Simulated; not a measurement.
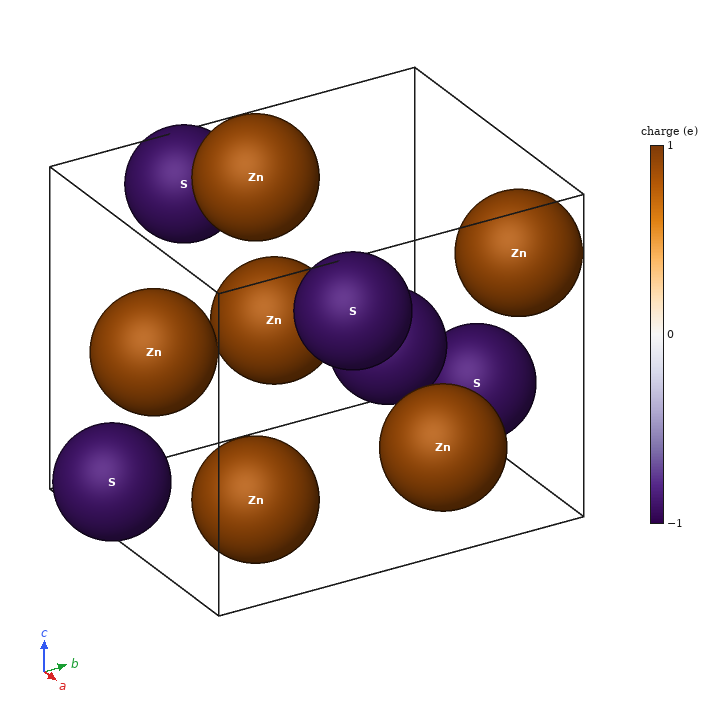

Shown here is a spheres-only view of the crystal, taken slightly off an axis. Thin lines show the simulation cell, with boundary atoms drawn in all their periodic places. The atoms of this ZnS cell are coloured by their Bader charge.

Theory: DFT PBE, scalar-relativistic, plane waves, PAW. Numerical settings: a cutoff energy of 420 eV, a 6×6×8 grid in reciprocal space, Gaussian smearing of 0.02 eV, no spin polarisation.

Question: Which way does the charge move?

Answer: Most positive: Zn; most negative: S. Charges: about Zn +0.9 e; S -0.9 e.

It goes back to a structure type filled with these elements by a generator (whether the compound takes this form wasn't checked). Earlier steps of the study may have refined or changed the cell and positions. It went into a calculation with the program.

Run time: the PBE single point behind this (6 atoms in its input) needed 3.1 min (wall time) on one thread of Arm Neoverse V1, with a peak memory of 0.6 GiB. The host was shared with other jobs. The program was a development build.
